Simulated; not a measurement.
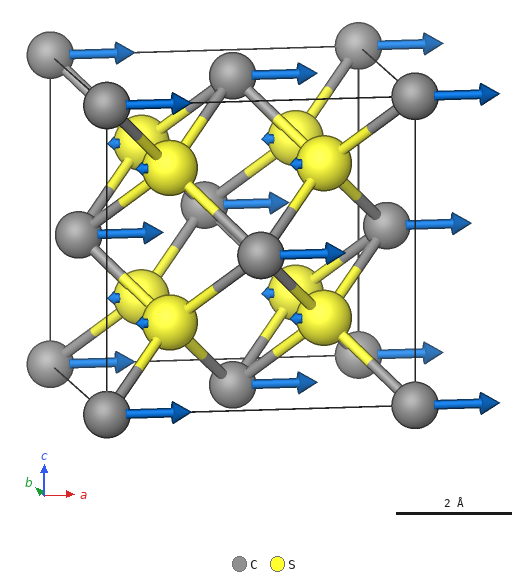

One vibrational mode of crystalline CS$_{2}$ (a generated structure) at a fixed volume at the zone centre. Displacements are drawn as blue arrows; their common scale and sign are arbitrary. A ball-and-stick model of the conventional cell (4 times the calculation's cell), seen from a free direction. Lengths and directions refer to the drawn axes.

Computed with an electronic-structure code, DFT PBEsol, scalar-relativistic, plane waves, PAW. Settings: plane-wave cutoff 420 eV; k-point mesh 14 × 14 × 14; occupations fermi dirac; smearing width 0.15 eV; no spin polarisation.

The frequencies depend somewhat on the k-mesh and the smearing.

> What mode is this, and where does it lie in the spectrum?

This is the T₁u mode (triply degenerate; one member of the set is drawn) at 405i cm⁻¹, the lowest optical level, infrared-active by symmetry. The C sublattice moves against the S sublattice, along a; the kinetic energy is shared as C 84 %, S 16 %. In this calculation the crystal has no gap, so free carriers would screen its infrared response. The frequency is imaginary, so the structure is unstable against this distortion. Freezing in the drawn pattern lowers the space group from Fm-3m to I4mm (No. 107).

Timing: the PBEsol phonon run behind this took 60 s of wall time on one thread (processor not recorded). Command: `dft run input.yaml --threads 1 --pin off --max-ram 1228MiB --backend cpu --events-out ev --progress --plain --runs-dir out`. The program was a development build.
